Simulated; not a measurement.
# Calculations on Ti24O49

## 1. Relaxation

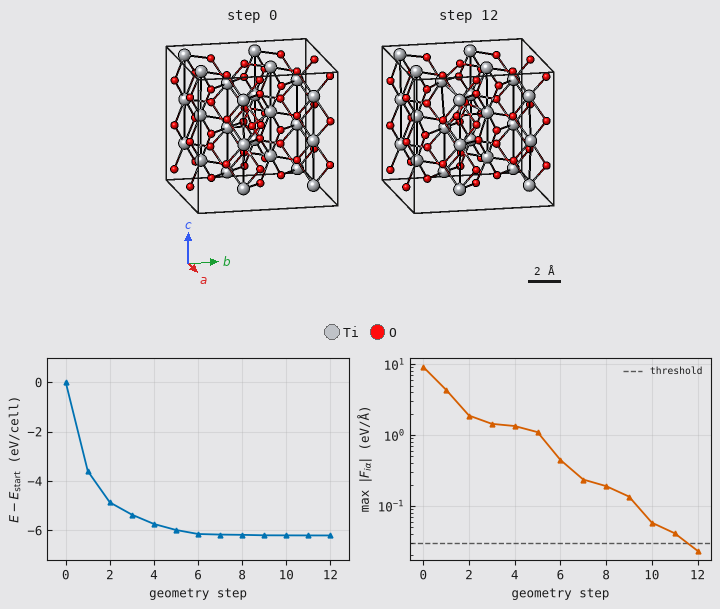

First and last geometry of a relaxation of a defect cell of composition Ti₂₄O₄₉ (cell charge −1), with the history of the run. The picture is a ball-and-stick view of the cell of the calculation (origin shifted), seen slightly off an axis.

All numbers below come from DFT, PBEsol, PAW, plane waves. Settings: plane-wave cutoff 420 eV; k-point mesh 1 × 1 × 1; mesh shifted by (0.25, 0.25, 0.25); collinear spin; atoms relaxed in a fixed cell; force threshold 0.03 eV/Å; at most 80 steps.

Read the history and describe the run.

Answer. It converged. Over 12 geometry steps the energy falls by 6.206 eV per cell of the calculation. The largest force component goes from 9.1 to 0.023 eV/Å. The largest move is that of an O atom, 1.09 Å along [1 −3 3]. Largest moves by element: O 1.09 Å, Ti 0.19 Å. The cell stays as it was. Near-neighbour distances that change, for instance: O–Ti 2.245 → 3.275 Å, O–Ti 1.777 → 2.016 Å, O–Ti 1.957 → 2.165 Å, O–O 1.262 → 1.435 Å. Near contacts open, among them: O–Ti (2.24 → 3.28 Å). Among the angles between lasting bonds that change: Ti–O–O 164.8° → 96.2°, Ti–O–Ti 151.1° → 126.8°, Ti–O–Ti 131.6° → 112.9°. Cost: 17 s on 1 × NVIDIA GB200 with 8 threads of Arm Neoverse-V2, peak memory 1.9 GiB.

```json
{"step": "0", "E − E(0), meV/atom": "0.00", "largest force component, eV/Å": "9.1433"}
{"step": "1", "E − E(0), meV/atom": "-49.31", "largest force component, eV/Å": "4.3398"}
{"step": "2", "E − E(0), meV/atom": "-66.67", "largest force component, eV/Å": "1.8831"}
{"step": "3", "E − E(0), meV/atom": "-73.47", "largest force component, eV/Å": "1.4379"}
{"step": "4", "E − E(0), meV/atom": "-78.65", "largest force component, eV/Å": "1.3392"}
{"step": "5", "E − E(0), meV/atom": "-81.98", "largest force component, eV/Å": "1.0983"}
{"step": "6", "E − E(0), meV/atom": "-84.20", "largest force component, eV/Å": "0.4448"}
{"step": "7", "E − E(0), meV/atom": "-84.53", "largest force component, eV/Å": "0.2351"}
{"step": "8", "E − E(0), meV/atom": "-84.67", "largest force component, eV/Å": "0.1899"}
{"step": "9", "E − E(0), meV/atom": "-84.93", "largest force component, eV/Å": "0.1352"}
{"step": "10", "E − E(0), meV/atom": "-84.96", "largest force component, eV/Å": "0.0579"}
{"step": "11", "E − E(0), meV/atom": "-85.00", "largest force component, eV/Å": "0.0410"}
{"step": "12", "E − E(0), meV/atom": "-85.02", "largest force component, eV/Å": "0.0232"}
```

Limits of the set-up: the cell is charged, on a uniform background, and energies carry no finite-size correction.

## 2. Relaxation

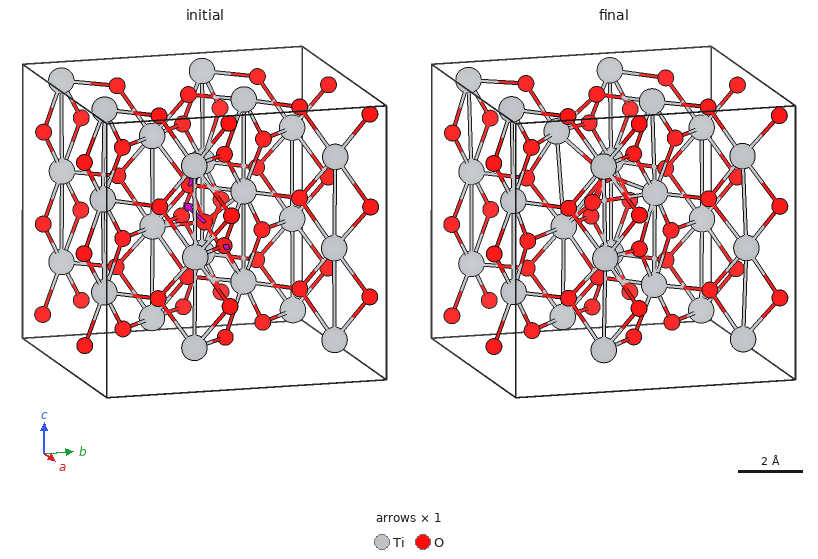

The structure of a defect cell of composition Ti24O49 before (left) and after (right) a relaxation, at one scale. The purple arrows give the displacements, at their true length.

The picture is a ball-and-stick view of the cell of the calculation (origin shifted), seen slightly off an axis.

Method: DFT, PBEsol, PAW, plane waves. Set-up: plane-wave cutoff 420 eV; k-point mesh 1 × 1 × 1; mesh shifted by (0.25, 0.25, 0.25); no spin polarisation; atoms relaxed in a fixed cell; force threshold 0.03 eV/Å; at most 80 steps.

Summarise the run.

Answer. The largest move is that of an O atom, 1.06 Å along [1 −3 3]. By element the largest moves are O 1.06 Å, Ti 0.20 Å. The lattice vectors keep their values. Some distances before and after: O–Ti 2.245 → 3.246 Å, O–Ti 1.777 → 2.007 Å, O–Ti 1.957 → 2.158 Å, O–O 1.262 → 1.433 Å. Near contacts open, among them: O–Ti (2.24 → 3.25 Å). Among the angles between lasting bonds that change: Ti–O–O 164.8° → 98.4°, Ti–O–Ti 151.1° → 127.5°, Ti–O–Ti 131.6° → 113.1°. Over 11 geometry steps the energy falls by 6.238 eV per cell of the calculation. Largest force component: 9.1 eV/Å at the start, 0.027 eV/Å at the end. The run took 16 s on 1 × NVIDIA GB300 Max-Q with 8 threads of Arm Neoverse-V2, peak memory 1.8 GiB.

## 3. Defect

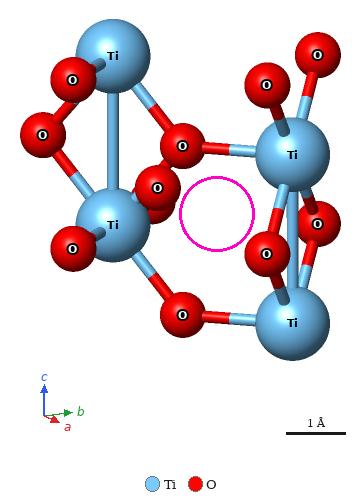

Perfect TiO2. The picture is a ball-and-stick view of the atoms within 3.3 Å of one point, seen from a free direction.

Level of theory: DFT, PBEsol, PAW, plane waves. Set-up: plane-wave cutoff 420 eV; k-point mesh 1 × 1 × 1; mesh shifted by (0.25, 0.25, 0.25); collinear spin. Fermi-Dirac smearing of 0.01 eV. A uniform background neutralises the charged cell. The axes drawn are those of the host's conventional cell.

An extra oxygen atom is put between the host's atoms (an interstitial) at the ringed place, in charge state −1. The supercell has 72 sites, and the atoms are relaxed at the host's cell.

Question: How do the neighbours respond?

Answer: The O atom starts at a place that has, in the undisturbed host, about 1 O at 1.29 Å around it and ends with 1 O at 1.44 Å. Of the host's atoms, an oxygen atom moves furthest from its site, by 0.62 Å. The O atom itself moves about 1.11 Å from where it was put, the exact value depending on how a shift of the host is counted. The cell's net moment is 0.99 μB.

The relaxed defect, seen from the same direction:

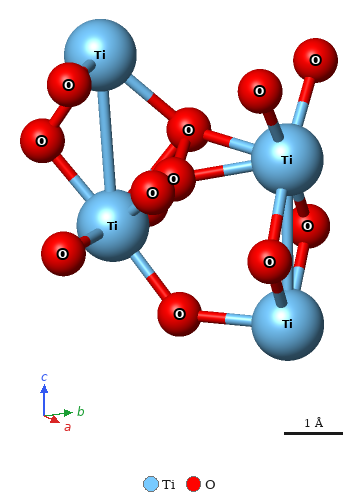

Limits of the set-up: the cell is charged, on a uniform background, and energies carry no finite-size correction.

## 4. Defect

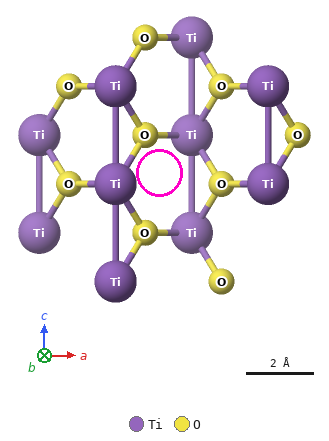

Perfect TiO2. The picture is a ball-and-stick view of the atoms within 4.6 Å of one point, in a slice 3.4 Å thick across the line of sight, seen along the b axis.

Theory: DFT, PBEsol, PAW, plane waves. (plane-wave cutoff 420 eV; k-point mesh 1 × 1 × 1; mesh shifted by (0.25, 0.25, 0.25); no spin polarisation) Fermi-Dirac smearing of 0.01 eV. The axes drawn are those of the host's conventional cell.

An extra oxygen atom is put between the host's atoms (an interstitial) at the ringed place, in charge state 0. The supercell has 72 sites, and the atoms are relaxed at the host's cell.

How do the neighbours respond?

Answer. The O atom starts at a place that has, in the undisturbed host, about 1 O at 1.29 Å around it and ends with 1 O at 1.43 Å. Of the host's atoms, an oxygen atom moves furthest from its site, by 0.61 Å. The O atom itself moves about 1.08 Å from where it was put, the exact value depending on how a shift of the host is counted.

The relaxed defect, seen from the same direction:

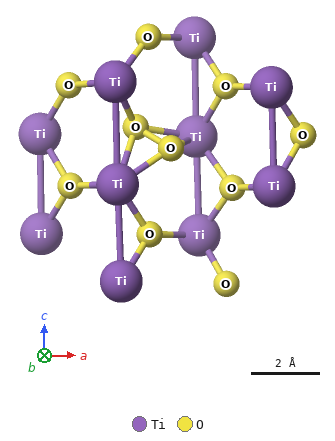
